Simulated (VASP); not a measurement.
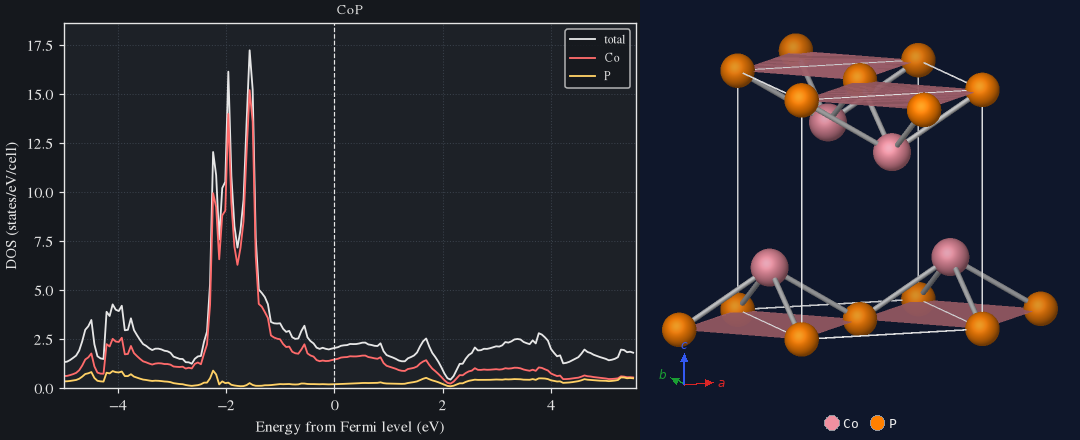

Density of states of CoP, space group P4/nmm (No. 129), 4 atoms in the cell (a = 3.578 Å, c = 4.521 Å (tetragonal axes)), beside the structure. Level of theory: PBEsol, VASP PAW PBE potentials, release 64 (Co, P), no spin polarisation, no spin-orbit coupling, 7×7×6 k mesh in the self-consistent step, 520 eV cutoff, Fermi-Dirac smearing of 0.031 eV; code VASP. Energies are counted from the Fermi level. The partial curves are projected inside the PAW spheres; the rest of the total lies in parts that aren't drawn and between the spheres.

It is a metal. The density of states at the Fermi level is about 2.1 per eV and cell (mean within 0.25 eV), or 0.52 per atom. By projected weight, the states within 0.3 eV of the Fermi level are Co (88 %) and P (12 %). The tallest peak in the window is at −1.6 eV; by projected weight it is Co almost alone (inside the spheres).

The density of states was taken on a 11×11×9 mesh with the tetrahedron method. The PAW data sets were made with another functional. The k mesh is thin for a metal, so its Fermi level is uncertain. The cell was built by a generator and needn't be a form met in nature. The cell was built from a pattern and not relaxed, so its bond lengths can be off.

Cost: the VASP run behind this (4 atoms in its input) took 89 s (wall time) on one MPI rank of Intel Xeon Platinum 8559C (Emerald Rapids). Launch command: `mpirun -np 1 vasp_std > vasp.out`. The host was shared with other jobs, which can slow a run.
